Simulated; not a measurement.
**What a change does: band-structure calculation on ZnSe**

System: ZnSe (I-4m2, 2 atoms in the cell).
Method of the first run: DFT, PBE, plane waves, PAW, no spin polarisation.

The structure was built on a prototype by a generator. The geometry comes from this level: r2SCAN (a point of a series of strains). Text and figures count atoms from 1; the logs count them from 0 in places.

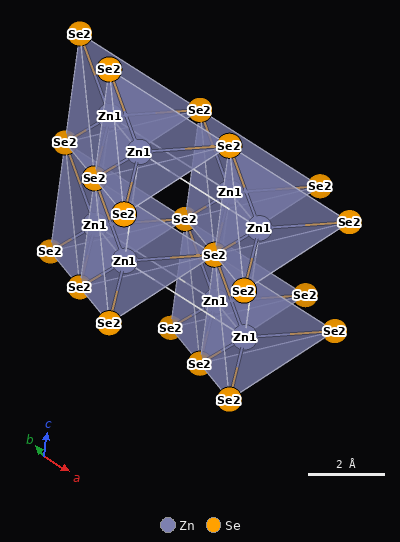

**Figure 1.** The structure as given in the input (polyhedral view of the reduced cell, seen slightly off an axis; polyhedra are completed across the faces of the cell; atoms are numbered from 1 in the order of the input).

**Input, the first run**
```yaml
crystal:
  lattice:
    - [0.0, 2.7743560587, 2.8324206827]
    - [2.7743560587, 0.0, 2.8324206827]
    - [2.7743560587, 2.7743560587, 0.0]
  atoms:
    - { symbol: Zn, position: [0.0, 0.0, 0.0] }
    - { symbol: Se, position: [0.25, 0.25, 0.25] }
kpoints:
  mp_grid: { grid: [8, 8, 8] }
  band_path:
    path:
      - [0.0, 0.0, 0.0]
      - [-0.5, -0.5, 0.0]
      - [-0.375, -0.375, 0.25]
      - [-0.375, 0.0, 0.375]
      - [0.0, 0.0, 0.5]
      - [-0.5, -0.25, 0.25]
    npoints: 1
hamiltonian:
  xc: pbe
scf:
  occupations: { method: fermi_dirac, width: 0.02 }
  n_extra_bands: 4
output:
  forces: true
  stress: true
  eigenvalues: true
```

Launched with:
```bash
dft run input.yaml --threads 4 --pin off --max-ram 3686MiB --backend cpu --events-out ev --progress --plain --runs-dir out
```

Hardware: 4 threads of an Arm (aarch64) CPU, shared host.

**Output, shortened to warnings, some set-up lines, iterations and results (the first run)**
```
Basis set: ecut = 420 eV, 869 PW (Γ), exchange–correlation on 54×54×54 points (8 copies of the dense FFT grid, shifted against one another)
Symmetry: 8 space group operations
k-points: 59 of 512 (time reversal used)
Initial density: superposition of atomic densities (neutral atoms: chi_scale 0, normalization atom), corrected by the library's trained network
[...]
SCF iter   1: F=—  HF=-8789.482096 eV  |F-HF|=—  |Δ(HF+E_count)|=         —  Δρ=7.68e-4  dr2=3.44e-4  ethr=1.77e-3  ⟨swp⟩=6.0  Hψ=5655  notcnv=0
SCF iter   2: F=—  HF=-8789.481970 eV  |F-HF|=—  |Δ(HF+E_count)|=   1.25e-4  Δρ=3.60e-4  dr2=2.95e-5  ethr=1.23e-6  ⟨swp⟩=2.0  Hψ=2569  notcnv=0
SCF iter   3: F=—  HF=-8789.481990 eV  |F-HF|=—  |Δ(HF+E_count)|=   1.98e-5  Δρ=1.61e-4  dr2=5.73e-6  ethr=1.05e-7  ⟨swp⟩=2.8  Hψ=1876  notcnv=0
SCF iter   4: F=—  HF=-8789.481989 eV  |F-HF|=—  |Δ(HF+E_count)|=   5.73e-7  Δρ=7.42e-5  dr2=8.09e-7  ethr=2.05e-8  ⟨swp⟩=2.0  Hψ=1534  notcnv=0
SCF iter   5: F=—  HF=-8789.481992 eV  |F-HF|=—  |Δ(HF+E_count)|=   2.34e-6  Δρ=1.97e-5  dr2=1.56e-7  ethr=2.89e-9  ⟨swp⟩=2.0  Hψ=1889  notcnv=0
SCF iter   6: F=-8789.481992 eV  HF=-8789.481992 eV  |F-HF|=1.23e-8  |Δ(HF+E_count)|=   1.56e-7  Δρ=4.62e-6  dr2=5.33e-9  ethr=3.57e-10  ⟨swp⟩=5.9  Hψ=5024  notcnv=0
SCF 1 converged in 6 iterations: F = -8789.481992 eV  dr2 = 5.33e-9
NSCF: frozen V_eff on 6 k-points
SCF converged after 6 iterations
Free energy (F): -8789.481992 eV
Harris-Foulkes:  -8789.481992 eV  (|F-HF|=1.23e-8)
Internal energy: -8789.481992 eV  (E = F + TS)
E sigma→0 (E₀):  -8789.481992 eV
Fermi energy:    8.132354 eV
--- Per-component energies (eV) ---
  E_band       = -368.114485
  E_kinetic    = 251.216417
  E_local      = -4325.749208  (includes V_loc(G=0)·N_el)
  E_nonlocal   = 17.906696
  E_hartree    = 2008.333545
  E_xc         = -242.156996
  E_vxc        = -151.166844  (∫ρ·V_xc dr)
  E_paw        = -3738.737952  (= ΣΔE_a)
  E_vpaw       = -176.987240  (= ΣTr[D̂ρ^β])
  E_aug_tail   = -0.000941  (compensation charges beyond the density's cutoff)
  E_ewald      = -2760.293555
  E_smearing   = -0.000000  (= −TS)
  E_closure    = -0.000000  (closes the sum)
  Σ components = -8789.481992   (vs F -8789.481992, Δ=0.00e0)
--- Forces (eV/Å), atoms counted from 1 ---
  atom   1  Zn     0.00000000     0.00000000     0.00000000
  atom   2  Se    -0.00000000    -0.00000000    -0.00000000
  max |Σ_I F_I| component: 8.33e-17 eV/Å
--- Stress (GPa, compression-positive) ---
        5.440963       0.000000       0.000000
        0.000000       5.440963       0.000000
        0.000000       0.000000       4.736747
  P = ⅓ Tr σ = 5.2062 GPa (52.062 kbar)
```

The input of the second run differs as follows (lines with − go, lines with + come):
```diff
-  xc: pbe
+  xc: r2scan
-  occupations: { method: fermi_dirac, width: 0.02 }
+  occupations: { method: fixed }
```

What does this change do to the results?

The total energies belong to different methods, so their difference says nothing on which is more stable or more accurate. The gap on the mesh goes from 1.43 to 2.02 eV. The pressure goes from 5.21 to 2.98 GPa. The functional changes from PBE to r2SCAN. The SCF takes 8 iterations against 6. The default cutoff goes from 420 to 500 eV with the change. The plane waves at Γ go from 869 to 1091.

**Output, shortened to warnings, some set-up lines, iterations and results (the second run)**
```
Basis set: ecut = 500 eV, 1091 PW (Γ), exchange–correlation on 120×120×120 points (64 copies of the dense FFT grid, shifted against one another)
Symmetry: 8 space group operations
k-points: 59 of 512 (time reversal used)
Initial density: superposition of atomic densities (neutral atoms: chi_scale 0, normalization atom), corrected by the library's trained network
[...]
SCF iter   1: F=—  HF=-8805.482049 eV  |F-HF|=—  |Δ(HF+E_count)|=         —  Δρ=1.43e-2  dr2=4.14e-2  dr2_τ=6.46e-3  ethr=1.77e-3  ⟨swp⟩=4.9  Hψ=4880  notcnv=0  defer=108
SCF iter   2: F=—  HF=-8805.484050 eV  |F-HF|=—  |Δ(HF+E_count)|=   2.00e-3  Δρ=3.46e-3  dr2=5.77e-3  dr2_τ=1.95e-4  ethr=1.48e-4  ⟨swp⟩=2.3  Hψ=2146  notcnv=0  defer=113
SCF iter   3: F=—  HF=-8805.480286 eV  |F-HF|=—  |Δ(HF+E_count)|=   3.76e-3  Δρ=2.73e-3  dr2=1.35e-3  dr2_τ=1.09e-5  ethr=2.06e-5  ⟨swp⟩=2.3  Hψ=1670  notcnv=0  defer=116
SCF iter   4: F=—  HF=-8805.480482 eV  |F-HF|=—  |Δ(HF+E_count)|=   1.96e-4  Δρ=5.00e-4  dr2=6.08e-5  dr2_τ=3.28e-6  ethr=4.83e-6  ⟨swp⟩=3.0  Hψ=2123  notcnv=0  defer=117
SCF iter   5: F=—  HF=-8805.480474 eV  |F-HF|=—  |Δ(HF+E_count)|=   8.07e-6  Δρ=4.78e-5  dr2=7.98e-7  dr2_τ=1.75e-8  ethr=2.17e-7  ⟨swp⟩=2.0  Hψ=2001  notcnv=0  defer=109
SCF iter   6: F=—  HF=-8805.480474 eV  |F-HF|=—  |Δ(HF+E_count)|=   8.28e-8  Δρ=4.52e-5  dr2=7.22e-7  dr2_τ=8.96e-9  ethr=3.57e-10  ⟨swp⟩=7.1  Hψ=5765  notcnv=0
SCF iter   7: F=—  HF=-8805.480474 eV  |F-HF|=—  |Δ(HF+E_count)|=   4.97e-8  Δρ=1.97e-5  dr2=1.29e-7  dr2_τ=3.95e-10  ethr=2.58e-9  ⟨swp⟩=1.8  Hψ=1393  notcnv=0
SCF iter   8: F=-8805.480474 eV  HF=-8805.480474 eV  |F-HF|=1.93e-9  |Δ(HF+E_count)|=   1.04e-8  Δρ=4.45e-6  dr2=6.56e-9  dr2_τ=1.96e-11  ethr=3.57e-10  ⟨swp⟩=5.0  Hψ=4199  …
SCF 1 converged in 8 iterations: F = -8805.480474 eV  dr2 = 6.56e-9
NSCF: frozen V_eff on 6 k-points
SCF converged after 8 iterations
Free energy (F): -8805.480474 eV
Harris-Foulkes:  -8805.480474 eV  (|F-HF|=1.93e-9)
Internal energy: -8805.480474 eV  (E = F + TS)
E sigma→0 (E₀):  -8805.480474 eV
Fermi energy:    7.098719 eV
--- Per-component energies (eV) ---
  E_band       = -386.414078
  E_kinetic    = 250.627453
  E_local      = -4332.752188  (includes V_loc(G=0)·N_el)
  E_nonlocal   = 22.483297
  E_hartree    = 2014.161693
  E_xc         = -222.898889
  E_vxc        = -160.215371  (∫ρ·V_xc dr)
  E_paw        = -3774.860637  (= ΣΔE_a)
  E_vpaw       = -202.989533  (= ΣTr[D̂ρ^β])
  E_aug_tail   = -0.000259  (compensation charges beyond the density's cutoff)
  E_vtau       = 8.112861  (kinetic-family band-sum trace: ∫τ·v_τ [+ j·A + Jᵃ·Aᵃ] dr)
  E_ewald      = -2760.293555
  E_core_change = -1.947389  (= ΣΔE_core)
  E_smearing   = -0.000000  (= −TS)
  E_closure    = -0.000000  (closes the sum)
  Σ components = -8805.480474   (vs F -8805.480474, Δ=0.00e0)
--- Forces (eV/Å), atoms counted from 1 ---
  atom   1  Zn     0.00000000     0.00000000    -0.00000000
  atom   2  Se    -0.00000000     0.00000000    -0.00000000
  max |Σ_I F_I| component: 1.39e-16 eV/Å
--- Stress (GPa, compression-positive) ---
        3.240523       0.000000       0.000000
       -0.000000       3.240523       0.000000
        0.000000       0.000000       2.456251
  P = ⅓ Tr σ = 2.9791 GPa (29.791 kbar)
```

**The two runs side by side**

| quantity | the first run | the second run |
| --- | --- | --- |
| outcome | converged | converged |
| free energy per atom (eV) | −4394.7410 | −4402.7402 |
| gap on the mesh (eV) | 1.43 | 2.02 |
| pressure (GPa) | 5.21 | 2.98 |
| largest force (eV/Å) | 0.000 | 0.000 |
| SCF iterations | 6 | 8 |
| irreducible k-points | 59 | 59 |
| plane waves at Γ | 869 | 1091 |
| wall time (shared host) | 1.9 s | 4.7 s |

For the first run: The cell is under a pressure of 5.2 GPa at this level, so it is not at its volume of zero pressure.
